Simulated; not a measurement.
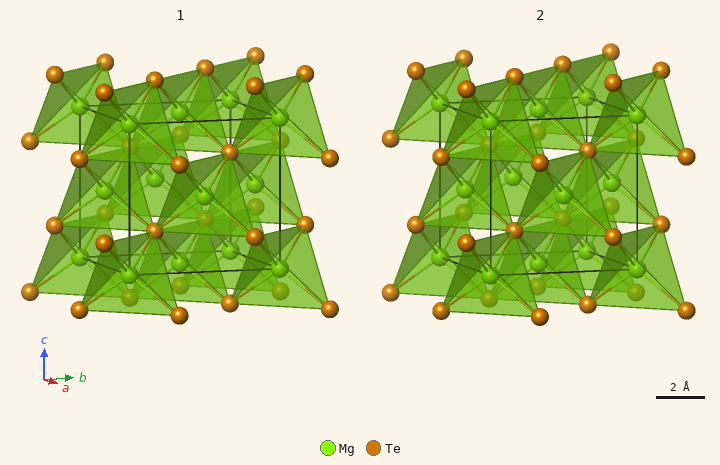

Two geometries of a crystal of MgTe (built on the zincblende type) at its r2SCAN-relaxed geometry: one is the relaxed structure, the other was perturbed away from it. The picture is a polyhedral view of the conventional cell (4 times the calculation's cell), seen slightly off an axis. Lengths and directions refer to the drawn axes.

Method: DFT, r2SCAN, plane waves, PAW. (plane-wave cutoff 500 eV; k-point mesh 8 × 8 × 8; occupations fixed; no spin polarisation)

### Which one is perturbed?

Structure 1 is the perturbed one. The cell is strained by +2.5 % along b and −2.0 % across it (volume −1.5 %). The atoms and the free axis were relaxed with r2SCAN under that strain, and this is a single point on that geometry. It costs 3.3 meV per atom. The pressure goes from 0.0 to 0.5 GPa. The principal stresses (compression positive) are 0.0 GPa along b and 0.8 GPa across it. All forces vanish by symmetry. Near-neighbour distances before and after: Mg–Te 2.800 → 2.787 Å. The space group (tolerance 0.01 Å) goes from F-43m (No. 216) to I-4m2 (No. 119).

Timing: of two timed runs behind this (r2SCAN single point; inputs of 2 atoms), the shorter took 3.2 s of wall time and the longer 5.7 s, on 2 threads of AMD EPYC 7R13 (Zen 3). The hosts were shared, so the times are rough. The program was a development build.
